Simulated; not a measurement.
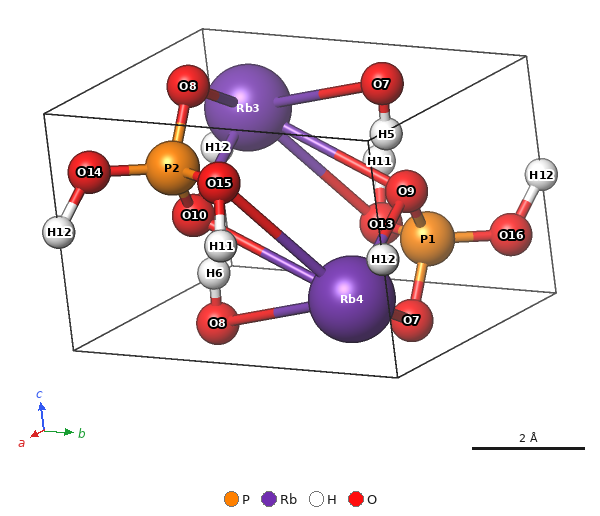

Fig. 1: The structure (ball-and-stick view of the cell of the calculation, seen slightly off an axis; atoms are numbered from 1 in the order of the input).

Run report: RbPH2O4, density-of-states calculation

The run: density-of-states calculation of RbPH2O4 (P2₁/m, 16 atoms in the cell). Method and program: DFT with r2SCAN, PAW plane waves, no spin polarisation.

The structure was built on a prototype by a generator; it need not be a known phase. Figures and captions count atoms from 1; the log counts them from 0 in places.

**What the program printed**
```
Engine: dft, x86_64-unknown-linux-gnu
Pseudopotentials: kind: paw
Pseudopotential: P, paw, valence charge 5, recommended cutoff 500 eV (meta_gga), P.paw
Pseudopotential: Rb, paw, valence charge 9, recommended cutoff 500 eV (meta_gga), Rb.paw
Pseudopotential: H, paw, valence charge 1, recommended cutoff 500 eV (meta_gga), H.paw
Pseudopotential: O, paw, valence charge 6, recommended cutoff 500 eV (meta_gga), O.paw
Functional definition: r2SCAN
  parameter k0 = 0.174
  parameter k1 = 0.065
  parameter a1 = 4.9479
  exchange = r2scan_x(k0 = k0, k1 = k1, a1 = a1)
  correlation = r2scan_c
Crystal: 16 atoms, lattice volume = 227.042 Å³
Basis set: ecut = 500 eV, 5765 PW (Γ), exchange–correlation on 240×192×144 points (64 copies of the dense FFT grid, shifted against one another)
Bands: 56, of which v1, the nominal top of the filled ones, is band 40 counted from 1 (39 counted from 0)
Symmetry: 4 space group operations
Space group: P21/m (ITA 11), of the structure as read, at distance tolerance 1.8e-3 Å
k-points: 42 of 96
Non-local potential: P, projectors of the file, l = 0: 2, l = 1: 2, l = 2: 2
Non-local potential: Rb, projectors of the file, l = 0: 3, l = 1: 2, l = 2: 2
Non-local potential: H, projectors of the file, l = 0: 2, l = 1: 1
Non-local potential: O, projectors of the file, l = 0: 2, l = 1: 2, l = 2: 1
PAW form: soft (Blöchl's): semilocal exchange-correlation on the pseudo side does not see the compensation charge
PAW frozen core: P, regenerated for the run's functional (the file was generated under x = pbe(κ = 0.804, μ = 0.2195149727645171), c = pbe(β = 0.06672455060314922))
PAW frozen core: Rb, regenerated for the run's functional (the file was generated under x = pbe(κ = 0.804, μ = 0.2195149727645171), c = pbe(β = 0.06672455060314922))
PAW frozen core: O, regenerated for the run's functional (the file was generated under x = pbe(κ = 0.804, μ = 0.2195149727645171), c = pbe(β = 0.06672455060314922))
PAW one-centre angular grid: P, 302 points (default); XC on 160 Gauss nodes
PAW one-centre angular grid: Rb, 302 points (default); XC on 160 Gauss nodes
PAW one-centre angular grid: H, 302 points (default); XC on 160 Gauss nodes
PAW one-centre angular grid: O, 302 points (default); XC on 160 Gauss nodes
Initial density: read from a saved state, or passed on in memory by an earlier SCF of this step, an earlier step, the calling program or the single point that the run made first
Initial wavefunctions: pseudopotential atomic-orbital guess
Functional: x = r2scan, c = r2scan; τ floored in thin density (d = 2e-4 eV/Å³)
iter 1 solved again at ethr=4.75e-7 eV; its pass at ethr=3.10e-3 eV (dr2=3.80e-4 eV) is discarded
SCF iter   1: F=-12696.258791 eV  HF=-12696.250176 eV  |F-HF|=8.61e-3  |Δ(HF+E_count)|=         —  Δρ=7.77e-4  dr2=1.70e-4  dr2_τ=9.07e-4  ethr=4.75e-7  ⟨swp⟩=4.1  Hψ=22684  notcnv=0
preconditioner: auto → Resta (q_TF=auto, 2.293 Å⁻¹)  ε∞=2.5  [insulator: Δε(μ)=5.478 eV  Ē_g=17.312 eV  σ=0.100 eV  W_gap=1.00  n_scr=44 (ndim 8)  ℏωp=21.5 eV  f_vac=0.165  D(μ)=0.00/eV (n_scr^D=0)  ε∞_Penn≈2.5]
SCF iter   2: F=-12696.258977 eV  HF=-12696.258438 eV  |F-HF|=5.39e-4  |Δ(HF+E_count)|=   8.26e-3  Δρ=3.95e-4  dr2=3.60e-5  dr2_τ=1.98e-4  ethr=2.12e-7  ⟨swp⟩=2.0  Hψ=4599  notcnv=0
SCF iter   3: F=-12696.258962 eV  HF=-12696.258925 eV  |F-HF|=3.70e-5  |Δ(HF+E_count)|=   4.87e-4  Δρ=1.08e-4  dr2=6.06e-6  dr2_τ=1.32e-5  ethr=4.50e-8  ⟨swp⟩=2.0  Hψ=4032  notcnv=0
SCF iter   4: F=-12696.258965 eV  HF=-12696.258965 eV  |F-HF|=5.88e-7  |Δ(HF+E_count)|=   3.92e-5  Δρ=1.40e-5  dr2=3.56e-7  dr2_τ=8.99e-8  ethr=7.57e-9  ⟨swp⟩=2.0  Hψ=4032  notcnv=0
SCF iter   5: F=-12696.258965 eV  HF=-12696.258965 eV  |F-HF|=5.37e-8  |Δ(HF+E_count)|=   5.44e-7  Δρ=5.49e-6  dr2=4.37e-8  dr2_τ=2.27e-8  ethr=1.25e-10  ⟨swp⟩=18.9  Hψ=22422  notcnv=0
SCF 1 converged in 5 iterations: F = -12696.258965 eV  dr2 = 4.37e-8
  greatest PAW one-centre occupation: 0.973 electrons in one spin orbital (limit 2), on the Rb atom at site 3 (counted from 0), in its partial waves of l = 0
SCF converged after 5 iterations
Free energy (F): -12696.258965 eV
Harris-Foulkes:  -12696.258965 eV  (|F-HF|=5.37e-8)
Internal energy: -12696.258965 eV  (E = F + TS)
E sigma→0 (E₀):  -12696.258965 eV
Fermi energy:    4.364767 eV
--- Per-component energies (eV) ---
  E_band       = -565.599842
  E_kinetic    = 2023.269613
  E_local      = -5571.014284  (includes V_loc(G=0)·N_el)
  E_nonlocal   = 789.527093
  E_hartree    = 1922.575333
  E_xc         = -994.598274
  E_vxc        = -1343.021578  (∫ρ·V_xc dr)
  E_paw        = -7707.437001  (= ΣΔE_a)
  E_vpaw       = -394.847167  (= ΣTr[D̂ρ^β])
  E_aug_tail   = 0.007104  (compensation charges beyond the density's cutoff)
  E_vtau       = 85.328324  (kinetic-family band-sum trace: ∫τ·v_τ [+ j·A + Jᵃ·Aᵃ] dr)
  E_ewald      = -3157.857483
  E_core_change = -0.731066  (= ΣΔE_core)
  E_smearing   = -0.000000  (= −TS)
  E_closure    = 0.000000  (closes the sum)
  Σ components = -12696.258965   (vs F -12696.258965, Δ=0.00e0)
--- Forces (eV/Å), atoms counted from 1 ---
  atom   1  P     -0.39579390     0.00000000    -0.52084412
  atom   2  P      0.39579390     0.00000000     0.52084412
  atom   3  Rb    -0.12234636     0.00000000    -0.01929914
  atom   4  Rb     0.12234636     0.00000000     0.01929914
  atom   5  H     -1.34534659     0.00000000    -0.59116185
  atom   6  H      1.34534659     0.00000000     0.59116185
  atom   7  O      1.39928198     0.00000000     0.95518437
  atom   8  O     -1.39928198     0.00000000    -0.95518437
  atom   9  O      0.24715501     0.00000000     0.26652708
  atom  10  O     -0.24715501     0.00000000    -0.26652708
  atom  11  H     -0.00000000     0.00000000     0.00000000
  atom  12  H     -0.00000000     0.00000000     0.00000000
  atom  13  O     -1.00327844    -0.67885632     0.27114514
  atom  14  O      1.00327844    -0.67885632    -0.27114514
  atom  15  O      1.00327844     0.67885632    -0.27114514
  atom  16  O     -1.00327844     0.67885632     0.27114514
  max |Σ_I F_I| component: 2.22e-16 eV/Å
--- Stress (GPa, compression-positive) ---
       -4.386804       0.000000       0.758636
        0.000000      -1.045213       0.000000
        0.758636       0.000000       0.190352
  P = ⅓ Tr σ = -1.7472 GPa (-17.472 kbar)
--- Band table (eV; the first three rows and the last of 42) ---
  k-point 0: bands = ["-23.6254", "-23.6172", "-20.2139", "-20.0525", "-18.2889", "-17.8805", "-17.7322", "-16.9685", "-16.9558", "-16.8491", "-8.7440", "-8.3604", "-7.1894", "-7.1867", "-7.1675", "-7.1573", "-7.1515", "-7.1495", "-5.9952", "-5.6708", "-4.3539", "-3.4243", "-3.2013", "-3.1616", "-2.0108", "-1.5750", "-1.5304", "-1.1565", "-1.0246", "-0.9306", "-0.4360", "-0.3611", "-0.3212", "-0.2516", "0.5371", "0.6965", "0.8992", "1.0136", "1.2448", "1.3242", "6.9307", "9.3770", "9.7405", "10.0094", "10.1285", "10.3251", "10.9100", "11.0100", "11.6318", "11.7122", "11.7917", "12.2058", "12.3147", "12.3925", "12.6080", "12.6550"]
  k-point 1: bands = ["-23.6238", "-23.6168", "-20.1775", "-20.0182", "-18.3099", "-17.9414", "-17.7300", "-17.0215", "-16.9567", "-16.8728", "-8.5791", "-8.1525", "-7.1964", "-7.1913", "-7.1889", "-7.1616", "-7.1570", "-7.1487", "-6.0108", "-5.6585", "-4.4462", "-3.5017", "-3.1819", "-3.1329", "-2.0137", "-1.5241", "-1.5151", "-1.2632", "-1.1038", "-0.8399", "-0.5744", "-0.3788", "-0.3326", "-0.3194", "0.4562", "0.6394", "0.8985", "0.9564", "1.2020", "1.3529", "7.2949", "9.4123", "9.8699", "10.1002", "10.2735", "10.4369", "10.6499", "11.4537", "11.5286", "11.6852", "11.7116", "12.1209", "12.2153", "12.3571", "12.5828", "12.7042"]
  k-point 2: bands = ["-23.6203", "-23.6163", "-20.0966", "-19.9456", "-18.3594", "-18.0736", "-17.7254", "-17.1217", "-16.9587", "-16.9141", "-8.2124", "-7.7121", "-7.2463", "-7.2044", "-7.1919", "-7.1822", "-7.1511", "-7.1327", "-6.0418", "-5.6328", "-4.7305", "-3.5646", "-3.2178", "-2.9910", "-2.1187", "-1.6865", "-1.4013", "-1.3880", "-1.2001", "-0.8150", "-0.7097", "-0.4968", "-0.3560", "-0.3543", "0.3185", "0.5871", "0.8538", "0.8704", "1.1416", "1.3952", "8.2003", "9.5222", "9.9062", "10.2417", "10.5001", "10.6339", "10.9942", "11.2171", "11.3790", "11.4903", "11.5451", "12.0435", "12.1700", "12.4418", "12.6849", "13.0087"]
  k-point 41: bands = ["-23.6167", "-23.6167", "-19.9799", "-19.9799", "-18.3083", "-18.3083", "-17.4174", "-17.4174", "-16.9393", "-16.9393", "-7.6963", "-7.6963", "-7.2109", "-7.2109", "-7.1969", "-7.1969", "-7.1773", "-7.1773", "-5.9048", "-5.9048", "-4.2699", "-4.2699", "-2.9332", "-2.9332", "-2.0222", "-2.0222", "-1.6216", "-1.6216", "-0.9417", "-0.9417", "-0.6308", "-0.6308", "-0.2950", "-0.2950", "0.3914", "0.3914", "0.8066", "0.8066", "1.2127", "1.2127", "9.4777", "9.4777", "9.8646", "9.8646", "10.5212", "10.5212", "11.0307", "11.0307", "12.0071", "12.0071", "12.1375", "12.1375", "12.2841", "12.2841", "12.7268", "12.7268"]
--- Löwdin populations: 16 sites ---
  site symbol       q [e]
     0      P      2.7547
     1      P      2.7547
     2     Rb      8.1357
     3     Rb      8.1357
     4      H      0.5888
     5      H      0.5888
     6      O      6.7847
     7      O      6.7847
     8      O      6.9159
     9      O      6.9159
    10      H      0.6337
    11      H      0.6337
    12      O      6.8404
    13      O      6.8404
    14      O      6.8404
    15      O      6.8404
  spilling = 0.012644 (of n_electrons = 80.000000)
```

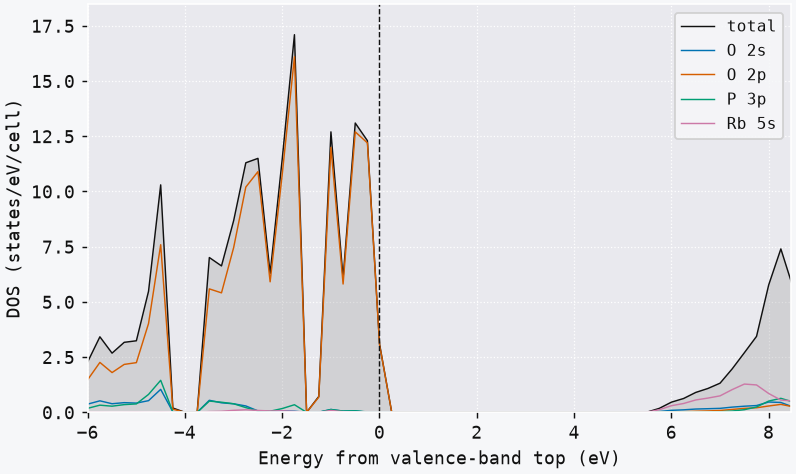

Fig. 2: Density of states (projected on Löwdin-orthogonalised atomic shells), with energies from the valence-band top. There is a gap of 5.47 eV on the k-point mesh.

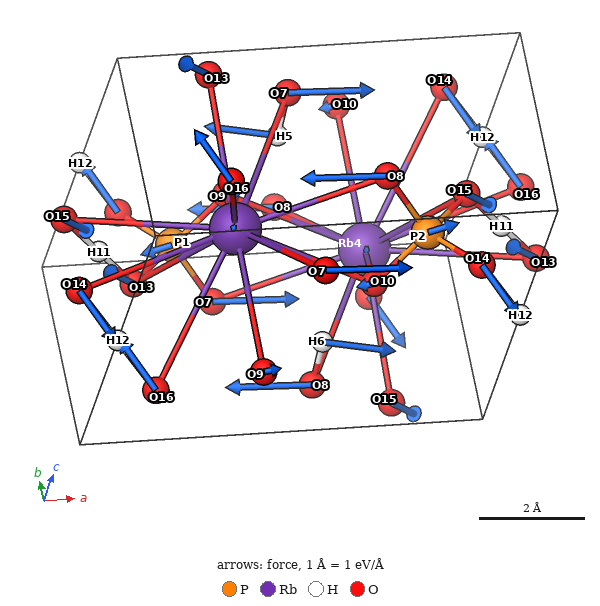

Fig. 3: Forces on the atoms as blue arrows (ball-and-stick view of the cell of the calculation, seen at an oblique angle; bonded neighbours outside the cell are drawn too; atoms are numbered from 1 in the order of the input). The largest act on O7, O8 (1.69 eV/Å); H5, H6 (1.47 eV/Å); O13, O14, O15, O16 (1.24 eV/Å); P1, P2 (0.65 eV/Å). The geometry is not a stationary point of this energy.

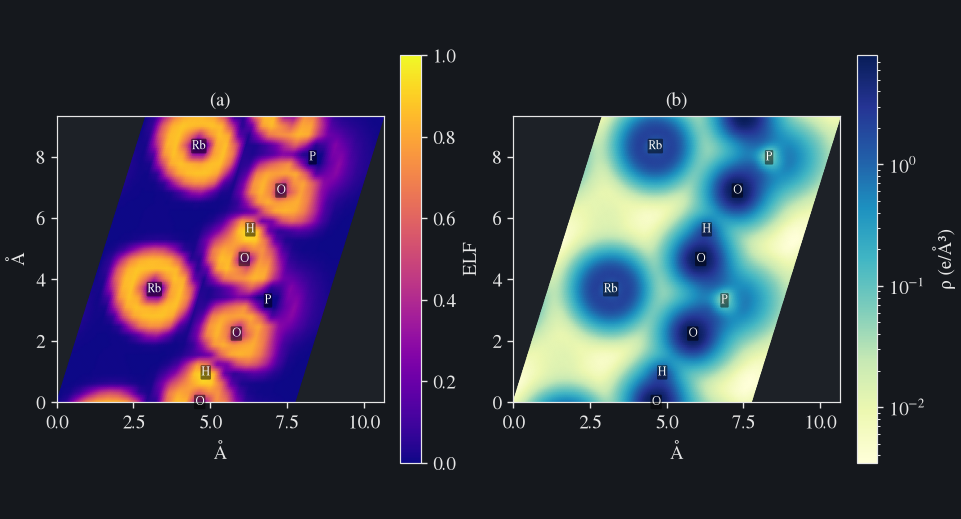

Fig. 4: (a) electron localisation function; (b) valence pseudo-density on the plane of lattice vectors 1 and 3 of the input at fractional height 0.250 along vector 2, 1 × 2 cells, interpolated from points about 0.3 Å apart. The plane passes within 0.2 Å of P, Rb, H and O sites. The density in this plane falls to 0.0035 e/Å³ at its lowest. The fields are smooth PAW fields, not the true ones close to the nuclei.

The run was set up as follows.

**The input**
```yaml
crystal:
  lattice:
    - [6.241118, 0.0, 4.611061]
    - [0.0, 6.278544, 0.0]
    - [-1.601227, 0.0, 4.611061]
  atoms:
    - { symbol: P, position: [0.2458, 0.75, 0.2883] }
    - { symbol: P, position: [0.7542, 0.25, 0.7117] }
    - { symbol: Rb, position: [0.2619, 0.25, 0.7904] }
    - { symbol: Rb, position: [0.7381, 0.75, 0.2096] }
    - { symbol: H, position: [0.413101, 0.75, 0.791759] }
    - { symbol: H, position: [0.586899, 0.25, 0.208241] }
    - { symbol: O, position: [0.3998, 0.75, 0.9987] }
    - { symbol: O, position: [0.6002, 0.25, 0.0013] }
    - { symbol: O, position: [0.3355, 0.75, 0.5204] }
    - { symbol: O, position: [0.6645, 0.25, 0.4796] }
    - { symbol: H, position: [0.0, 0.5, 0.5] }
    - { symbol: H, position: [0.0, 0.0, 0.5] }
    - { symbol: O, position: [0.1303, 0.55, 0.2878] }
    - { symbol: O, position: [0.8697, 0.05, 0.7122] }
    - { symbol: O, position: [0.8697, 0.45, 0.7122] }
    - { symbol: O, position: [0.1303, 0.95, 0.2878] }
  symmetry: { tolerance: 0.0003 }
kpoints:
  mp_grid: { grid: [4, 4, 6], shift: [0, 0, 0] }
magnetization:
  spin_polarized: false
scf:
  occupations: { method: fermi_dirac }
  lower_state_search: "off"
  max_iter: 200
hamiltonian:
  pseudopotentials: { kind: paw }
  xc: r2scan
basis:
  ecutwfc: 500
  fft_grid_basis: typed
output:
  forces: true
  stress: true
  eigenvalues: true
  populations: true
  elf: true
  write_potential: true
  volumetric_format: npy
  dos:
    e_range: [-12, 8]
    de: 0.05
    projected: { site_lists: { H: [H], O: [O], P: [P], Rb: [Rb] } }
checkpoint:
  read: saved_state
```

Launched with:
```bash
dft run input.yaml --threads 1 --pin off --max-ram 2560MiB --backend cpu --events-out ev --progress --plain --runs-dir out
```

**Summary**

```csv
quantity,value
outcome,converged
space group (tolerance 0.01 Å),P2₁/m (11)
electrons treated,80
free energy,−12696.2590 eV
Fermi energy,4.365 eV
gap on the k-point mesh,5.47 eV
pressure,−1.75 GPa
largest force (length of the vector),1.694 eV/Å
hardware,"1 thread of an x86-64 CPU, shared host"
wall time,45 s
peak memory,1.2 GiB
```
